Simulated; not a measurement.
**What a change does: single-point calculation on W**

System: W (2 atoms in the cell).
Method of run 1: DFT, LDA (PW92), plane waves (420 eV) with PAW, scalar-relativistic, no spin polarisation.

Text and figures count atoms from 1; the logs count them from 0 in places.

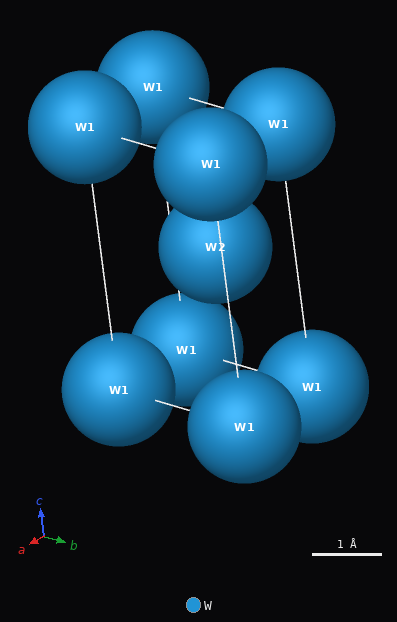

**Figure 1.** The input geometry (spheres-only view of the reduced cell, seen slightly off an axis; atoms are numbered from 1 in the order of the input).

## Input, run 1
```yaml
crystal:
  lattice:
    - [-1.8004400483, 1.8006099746, 1.2694553906]
    - [1.8006099746, -1.8004400483, 1.2694553906]
    - [3.0259762402, 3.0259762402, -1.2691441704]
  atoms:
    - { symbol: W, position: [2.23358e-05, 0.9999776642, 0.0] }
    - { symbol: W, position: [0.7499776642, 0.2500223358, 0.5] }
hamiltonian:
  xc: lda
  pseudopotentials:
    kind: paw
    paw:
      W: "pseudopotentials/W.paw"
basis:
  ecutwfc: 420
  fft_grid_basis: typed
kpoints:
  mp_grid: { grid: [15, 15, 8], shift: [0, 0, 0] }
magnetization:
  spin_polarized: false
scf:
  occupations: { method: fermi_dirac, width: 0.1 }
  lower_state_search: "off"
output:
  stress: true
```

Hardware: 2 threads of an x86-64 CPU, shared host.

## Output, shortened to warnings, some set-up lines, iterations and results (run 1)
```
Warning: [file] the record states the generating functional pbe (its physics header spells it `PBE`), which answers neither for hamiltonian.xc's functional nor for the lda family's — results may be inconsistent (PPs are generated against a specific XC)
Basis set: ecut = 420 eV, 551 PW (Γ)
Symmetry: 4 space group operations
k-points: 488 of 1800
Initial density: superposition of atomic densities (neutral atoms: chi_scale 0, normalization atom), corrected by the library's trained network
[...]
SCF iter   1: F=—  HF=-20258.569331 eV  |F-HF|=—  |Δ(HF+E_count)|=         —  Δρ=7.71e-3  dr2=8.46e-3  ethr=1.77e-3  ⟨swp⟩=5.1  Hψ=39313  notcnv=0
SCF iter   2: F=—  HF=-20258.568286 eV  |F-HF|=—  |Δ(HF+E_count)|=   1.04e-3  Δρ=4.56e-3  dr2=3.19e-3  ethr=3.02e-5  ⟨swp⟩=1.6  Hψ=13734  notcnv=0
SCF iter   3: F=—  HF=-20258.567448 eV  |F-HF|=—  |Δ(HF+E_count)|=   8.39e-4  Δρ=3.09e-4  dr2=1.16e-5  ethr=1.14e-5  ⟨swp⟩=2.1  Hψ=12021  notcnv=0
SCF iter   4: F=—  HF=-20258.567446 eV  |F-HF|=—  |Δ(HF+E_count)|=   1.57e-6  Δρ=7.76e-5  dr2=1.49e-6  ethr=4.14e-8  ⟨swp⟩=2.0  Hψ=15834  notcnv=0
SCF iter   5: F=-20258.567446 eV  HF=-20258.567446 eV  |F-HF|=9.30e-9  |Δ(HF+E_count)|=   6.26e-7  Δρ=1.17e-5  dr2=2.14e-8  ethr=5.32e-9  ⟨swp⟩=2.1  Hψ=14248  notcnv=0
SCF iter   6: F=-20258.567446 eV  HF=-20258.567446 eV  |F-HF|=6.91e-11  |Δ(HF+E_count)|=   2.03e-9  Δρ=1.26e-6  dr2=2.37e-10  ethr=7.66e-11  ⟨swp⟩=2.0  Hψ=32320  notcnv=0
SCF 1 converged in 6 iterations: F = -20258.567446 eV  dr2 = 2.37e-10
SCF converged after 6 iterations
Free energy (F): -20258.567446 eV
Harris-Foulkes:  -20258.567446 eV  (|F-HF|=6.91e-11)
Internal energy: -20258.532857 eV  (E = F + TS)
E sigma→0 (E₀):  -20258.550151 eV
Entropy (-TS):   -0.034589 eV (-17.295 meV/atom)
Fermi energy:    25.701996 eV
--- Per-component energies (eV) ---
  E_band       = -71.741286
  E_kinetic    = 918.351643
  E_local      = -1034.802956  (includes V_loc(G=0)·N_el)
  E_nonlocal   = 15.819263
  E_hartree    = 388.210934
  E_xc         = -535.759427
  E_vxc        = -485.120783  (∫ρ·V_xc dr)
  E_paw        = -16621.270013  (= ΣΔE_a)
  E_vpaw       = -262.410738  (= ΣTr[D̂ρ^β])
  E_aug_tail   = -0.000127  (compensation charges beyond the density's cutoff)
  E_ewald      = -3389.648478
  E_core_change = 0.566306  (= ΣΔE_core)
  E_smearing   = -0.034589  (= −TS)
  E_closure    = 0.000000  (closes the sum)
  Σ components = -20258.567446   (vs F -20258.567446, Δ=0.00e0)
--- Stress (GPa, compression-positive) ---
       52.441155       2.200991      -0.054906
        2.200991      52.441155      -0.054906
       -0.054906      -0.054906      51.734539
  P = ⅓ Tr σ = 52.2056 GPa (522.056 kbar)
```

The input of run 2 differs as follows (lines with − go, lines with + come):
```diff
-    - [-1.8004400483, 1.8006099746, 1.2694553906]
-    - [1.8006099746, -1.8004400483, 1.2694553906]
-    - [3.0259762402, 3.0259762402, -1.2691441704]
+    - [-1.9511490562, 1.9513332064, 1.3757173917]
+    - [1.9513332064, -1.9511490562, 1.3757173917]
+    - [3.2792709151, 3.2792709151, -1.3753801202]
```

How does run 2 compare with run 1?

With the same functional and potentials, run 2 lies 91.8 meV per atom lower. The pressure goes from 52.21 to −28.36 GPa. The volume per atom goes from 13.83 to 17.61 Å³. The number of SCF iterations is the same. The plane waves at Γ go from 551 to 667.

## Output, shortened to warnings, some set-up lines, iterations and results (run 2)
```
Warning: [file] the record states the generating functional pbe (its physics header spells it `PBE`), which answers neither for hamiltonian.xc's functional nor for the lda family's — results may be inconsistent (PPs are generated against a specific XC)
Basis set: ecut = 420 eV, 667 PW (Γ)
Symmetry: 4 space group operations
k-points: 488 of 1800
Initial density: superposition of atomic densities (neutral atoms: chi_scale 0, normalization atom), corrected by the library's trained network
[...]
SCF iter   1: F=—  HF=-20258.751691 eV  |F-HF|=—  |Δ(HF+E_count)|=         —  Δρ=6.40e-3  dr2=7.07e-3  ethr=1.77e-3  ⟨swp⟩=5.0  Hψ=35904  notcnv=0
SCF iter   2: F=—  HF=-20258.751633 eV  |F-HF|=—  |Δ(HF+E_count)|=   5.81e-5  Δρ=3.75e-3  dr2=2.67e-3  ethr=2.52e-5  ⟨swp⟩=2.2  Hψ=14730  notcnv=0
SCF iter   3: F=—  HF=-20258.751124 eV  |F-HF|=—  |Δ(HF+E_count)|=   5.09e-4  Δρ=3.28e-4  dr2=2.40e-5  ethr=9.52e-6  ⟨swp⟩=2.0  Hψ=11558  notcnv=0
SCF iter   4: F=—  HF=-20258.751114 eV  |F-HF|=—  |Δ(HF+E_count)|=   9.44e-6  Δρ=6.85e-5  dr2=9.86e-7  ethr=8.58e-8  ⟨swp⟩=2.0  Hψ=15478  notcnv=0
SCF iter   5: F=-20258.751114 eV  HF=-20258.751114 eV  |F-HF|=6.32e-9  |Δ(HF+E_count)|=   1.81e-7  Δρ=1.31e-5  dr2=3.26e-8  ethr=3.52e-9  ⟨swp⟩=2.0  Hψ=11590  notcnv=0
SCF iter   6: F=-20258.751114 eV  HF=-20258.751114 eV  |F-HF|=3.17e-10  |Δ(HF+E_count)|=  4.40e-10  Δρ=2.45e-6  dr2=9.66e-10  ethr=1.16e-10  ⟨swp⟩=2.2  Hψ=28604  notcnv=0
SCF 1 converged in 6 iterations: F = -20258.751114 eV  dr2 = 9.66e-10
SCF converged after 6 iterations
Free energy (F): -20258.751114 eV
Harris-Foulkes:  -20258.751114 eV  (|F-HF|=3.17e-10)
Internal energy: -20258.714077 eV  (E = F + TS)
E sigma→0 (E₀):  -20258.732596 eV
Entropy (-TS):   -0.037037 eV (-18.519 meV/atom)
Fermi energy:    19.425246 eV
--- Per-component energies (eV) ---
  E_band       = -240.950067
  E_kinetic    = 892.635610
  E_local      = -1369.728535  (includes V_loc(G=0)·N_el)
  E_nonlocal   = 12.586015
  E_hartree    = 478.343929
  E_xc         = -526.681076
  E_vxc        = -473.536941  (∫ρ·V_xc dr)
  E_paw        = -16618.608080  (= ΣΔE_a)
  E_vpaw       = -259.593144  (= ΣTr[D̂ρ^β])
  E_aug_tail   = -0.000132  (compensation charges beyond the density's cutoff)
  E_ewald      = -3127.828113
  E_core_change = 0.566306  (= ΣΔE_core)
  E_smearing   = -0.037037  (= −TS)
  E_closure    = 0.000000  (closes the sum)
  Σ components = -20258.751114   (vs F -20258.751114, Δ=0.00e0)
--- Stress (GPa, compression-positive) ---
      -28.268734      -1.663082      -0.002905
       -1.663082     -28.268734      -0.002905
       -0.002905      -0.002905     -28.527850
  P = ⅓ Tr σ = -28.3551 GPa (-283.551 kbar)
```

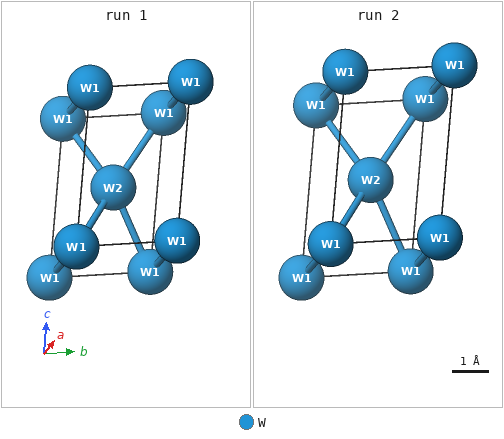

**Figure 2.** The two input geometries at one scale (ball-and-stick view of the reduced cell, seen at an oblique angle). The atoms keep their places relative to the cell (all moves are under 0.005 Å). The drawn cell changes as follows: a 2.539 → 2.751 Å (+8.4 %), b 2.845 → 3.083 Å (+8.4 %), c 4.464 → 4.837 Å (+8.4 %); the volume changes by +27.3 %. Among the contacts that change: W1–W2 2.570 → 2.785 Å, W1–W1 2.539 → 2.751 Å.

## The two runs side by side

```tsv
quantity	run 1	run 2
outcome	converged	converged
free energy per atom (eV)	−10129.2837	−10129.3756
energy per atom, smearing taken to zero (eV)	−10129.2751	−10129.3663
pressure (GPa)	52.21	−28.36
volume per atom (Å³)	13.83	17.61
SCF iterations	6	6
irreducible k-points	488	488
plane waves at Γ	551	667
wall time (shared host)	3 s	3.7 s
```

For both runs: Warnings: the PAW datasets were made with another functional. Spin–orbit coupling is left out, which matters for W. For run 1: The cell is under a pressure of 52 GPa at this level, so it is not at its volume of zero pressure. For run 2: The cell is under a tension of 28 GPa at this level, so it is not at its volume of zero pressure.
